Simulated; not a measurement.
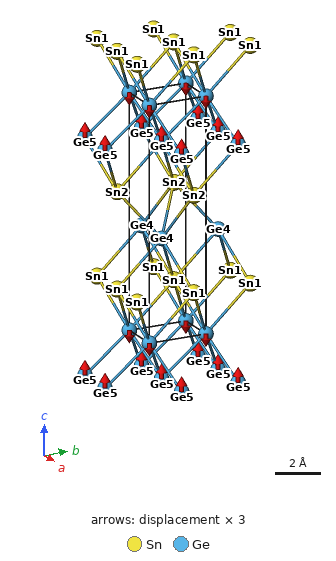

A relaxation of crystalline Sn$_{2}$Ge$_{3}$ (a generated structure, set up in P3m1) (coarse preliminary run). The starting structure is drawn; red arrows show the displacements (the part carried along by the change of the cell is left out), 3 times their true length.

Style: ball-and-stick. Shown: the cell of the calculation, slightly off an axis.

Theory: DFT PBE, scalar-relativistic, plane waves, PAW. Set-up: plane-wave cutoff 420 eV; k-point mesh 6 × 6 × 2; occupations gaussian; smearing width 0.1 eV; no spin polarisation; cell and atoms relaxed; force threshold 0.04 eV/Å; at most 70 steps.

Q: Atoms of which element are displaced furthest, and by how much?

A: Germanium: up to 0.24 Å, against 0.02 Å for tin.

Q: Describe the change and its energy.

A: A Ge atom moves most relative to the cell: 0.24 Å along +c. By element the largest moves are Ge 0.24 Å, Sn 0.02 Å. Cell: a = b 3.577 → 4.048 Å (+13.2 %), c 10.863 → 8.531 Å (−21.5 %). Volume +0.6 %. Some distances before and after: Ge–Ge 2.852 → 2.585 Å, Ge–Sn 3.035 → 2.906 Å, Ge–Sn 3.035 → 3.083 Å, Ge–Sn 3.035 → 3.044 Å. Among the angles between lasting bonds that change: Ge–Ge–Ge 77.7° → 103.1°, Sn–Ge–Sn 94.2° → 73.1°, Sn–Ge–Ge 105.0° → 85.8°. The space group stays P3m1 (No. 156). The energy falls by 129 meV per atom in 14 accepted moves (18 points after the start). The largest force component goes from 0.51 to 0.009 eV/Å. The pressure goes from −0.59 to 0.09 GPa. The line search rejected the trial steps at points 9, 11 of the run, counted from 0. At 2 points the geometry stayed and the basis and grid were re-selected for the new cell (energy shift of 4.6 meV per atom at most each time). The run took 2.5 min on 1 thread of Arm Neoverse V1, with other jobs on the host, peak memory 0.4 GiB.
